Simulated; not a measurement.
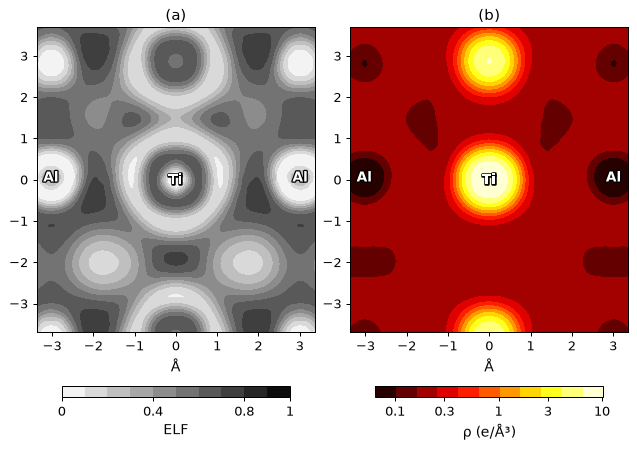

Figure. Ti$_{3}$Al. (a) electron localisation function; (b) valence electron density on the (101) plane of the conventional cell.

Space group Pmma (the run itself found P-1); a generated structure, not necessarily the stable one; computed without spin polarisation.

Theory: DFT PBE, scalar-relativistic, plane waves, PAW.

> What does the map show?

The plane passes through Ti and Al nuclei.
Atoms just off the plane (Ti, 0.4 Å away and Al, 0.5 Å away) can leave unmarked features too.
Ti–Al (3.02 Å): ρ is about 0.19 e/Å³ halfway; the ELF is about 0.45 at the midpoint.
Between the atoms the lowest density in this plane is 0.15 e/Å³.
The ELF has a maximum of about 0.75 in the space between the atoms, 1.9 Å from four Ti atoms, on no atom or two-centre bond.
The features right at Ti lie inside the PAW spheres, where the map follows smoothed inner orbitals and isn't to be read closely.

Run time: the PBE single point behind this (8 atoms in its input) took 88 s (wall time) on 2 threads of Intel Xeon at 2.5 GHz (Skylake/Cascade Lake), with a peak memory of 0.88 GiB. The host was shared, and the program was a development build.
